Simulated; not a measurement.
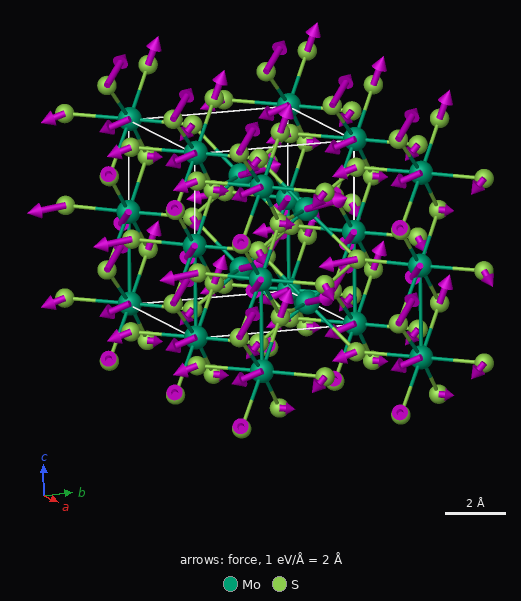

Starting geometry of crystalline MoS2 (built on the MgH2-136 type type) with the computed forces as purple arrows. The picture is a ball-and-stick view of the cell of the calculation, repeated 2 × 1 × 1 with one cell outlined, seen slightly off an axis.

Case: shaken.

All numbers below come from an electronic-structure code, DFT, PBEsol, plane waves, PAW.

Input
```yaml
crystal:
  lattice:
    - [5.8768488525, -0.054645318, -0.0028711503]
    - [-0.054645318, 5.8293683911, -0.0087065603]
    - [-0.0031222781, -0.0094680875, 6.344385801]
  atoms:
    - { symbol: Mo, position: [0.4895316257, 0.5052284829, 0.2473286312] }
    - { symbol: Mo, position: [0.0015139977, 0.0064857973, 0.0059211859] }
    - { symbol: S, position: [0.7132482634, 0.717426545, 0.0044218342] }
    - { symbol: S, position: [0.7841698804, 0.2119949531, 0.2453317612] }
    - { symbol: S, position: [0.2861869802, 0.2837729789, 0.0059553766] }
    - { symbol: S, position: [0.2141631605, 0.7748310324, 0.2438093999] }
    - { symbol: Mo, position: [0.48692492, 0.5002601282, 0.7529990324] }
    - { symbol: Mo, position: [0.0054713423, -0.0024210129, 0.5037169277] }
    - { symbol: S, position: [0.7060083212, 0.7257392669, 0.5045260674] }
    - { symbol: S, position: [0.7824538664, 0.2064772577, 0.7508006176] }
    - { symbol: S, position: [0.2829122732, 0.2833933873, 0.5052320123] }
    - { symbol: S, position: [0.221352524, 0.7866204413, 0.7503291882] }
kpoints:
  mp_grid: { grid: [4, 4, 4] }
hamiltonian:
  xc: pbesol
scf:
  occupations: { method: fermi_dirac, width: 0.05 }
relax:
  f_tol: 0.01
  cell: {}
  max_steps: 120
output:
  write_density: true
  write_potential: true
  elf: true
  volumetric_format: npy
```

### What follows when this structure is relaxed?

It isn't relaxed: the largest force vector, on Mo7, is 1.06 eV/Å. The final displacements have little in common with the starting forces (cosine between the two patterns 0.10). After 17 accepted moves (21 points after the start) the energy has fallen by 1.473 eV per cell of the calculation. The largest force component goes from 0.93 to 0.01 eV/Å. The pressure goes from −1.29 to −0.01 GPa. The line search rejected the trial steps at points 4, 6, 15 of the run, counted from 0. At 1 point the geometry stayed and the basis and grid were re-selected for the new cell (energy shift of 1.6 meV per cell of the calculation at most each time). S4 moves most relative to the cell: 0.74 Å along [2 3 0]. By element the largest moves are S 0.74 Å, Mo 0.19 Å. The volume changes by −10.4 %, with a 5.877 → 5.946 Å (+1.2 %), b 5.830 → 5.184 Å (−11.1 %), c 6.344 → 6.315 Å (−0.5 %), α 90.2° → 90.0°, γ 91.1° → 90.0°. Among the contacts that change: S3–S5 4.184 → 2.452 Å, S4–S6 4.104 → 2.452 Å, S10–S12 4.215 → 2.645 Å, S9–S11 4.130 → 2.645 Å. Among the angles between lasting bonds that change: Mo1–S6–Mo2 141.4° → 123.6°, Mo2–S12–Mo7 138.1° → 121.3°, Mo1–S4–Mo2 139.6° → 123.6°. The space group (tolerance 0.01 Å) goes from P1 (No. 1) to P2_12_12 (No. 18). Cost: 5.7 min on 1 × NVIDIA H100 80GB HBM3 with 2 threads of AMD EPYC 7R13 Processor (Zen 3), with other jobs on the host, peak memory 1.1 GiB.
